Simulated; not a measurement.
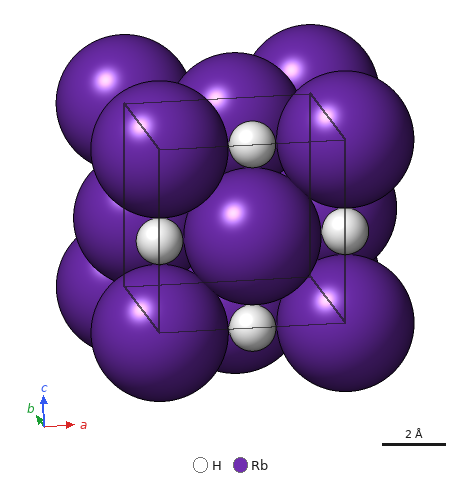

We look at a space-filling model of the crystal slightly off an axis. The frame is the drawn cell (a repeat of the simulation cell); atoms at its boundary are shown with their periodic copies.

RbH, a = 6.02 Å, b = 6.02 Å, c = 6.02 Å, α = 89.67°, β = 89.67°, γ = 89.67°.

Theory: DFT, HSE06, plane waves, PAW. Numerical settings: a 420 eV plane-wave basis, k-points about 0.30 Å⁻¹ apart, no spin polarisation.

> How large a gap does the method give, if there is one?

An insulator at this level, with a gap of 3.89 eV, indirect; the smallest direct gap is 3.91 eV.

> Which way would the volume go on relaxing?

The computed pressure is 0.0 GPa, close to zero.

The model was built from a structure type filled with these elements by a generator (whether the compound takes this form wasn't checked). The cell was then strained or its atoms displaced on purpose. The program was used for an electronic-structure calculation on it.

Timing: the HSE06 single point behind this (2 atoms in its input) took 56 s of wall time on 4 threads (processor not recorded). The command was `dft run input.yaml --threads 4 --pin off --max-ram 3686MiB --backend cpu --events-out ev --progress --plain --runs-dir out`. The program was a development build.
